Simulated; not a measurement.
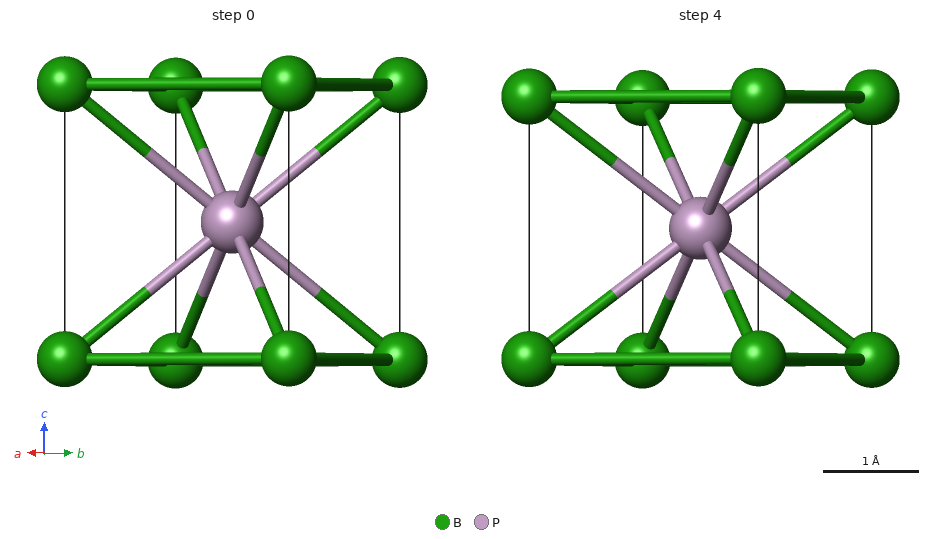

The structure of crystalline BP (a generated structure, set up in P4/mmm) before (left) and after (right) a relaxation, at one scale.

Style: ball-and-stick. Shown: the cell of the calculation, from a free direction.

All numbers below come from an electronic-structure code, DFT PBE, scalar-relativistic, plane waves, PAW. Set-up: plane-wave cutoff 420 eV; k-point mesh 20 × 20 × 20; occupations gaussian; smearing width 0.1 eV; no spin polarisation; cell and atoms relaxed; force threshold 0.01 eV/Å; at most 80 steps.

### Summarise the run.

After 3 accepted moves (4 points after the start) the energy has fallen by 21.3 meV per cell of the calculation. All forces vanish by symmetry, so only the cell relaxes. Pressure: −0.37 GPa at the start and 0.02 GPa at the end. At 1 point the geometry stayed and the basis and grid were re-selected for the new cell (energy shift of 0.2 meV per cell of the calculation at most each time). The atoms keep their places relative to the cell (all moves are under 0.005 Å). Cell: a = b 2.632 → 2.691 Å (+2.2 %), c 2.894 → 2.764 Å (−4.5 %). Volume −0.2 %. Among the contacts that change: B–B 2.632 → 2.691 Å, P–P 2.632 → 2.691 Å, B–P 2.358 → 2.352 Å. The space group, which depends on the tolerance, stays P4/mmm (No. 123). Cost: 71 s on 1 thread of Intel(R) Xeon(R) Platinum 8259CL CPU @ 2.50GHz (Skylake/Cascade Lake) (shared host), peak memory 0.53 GiB.
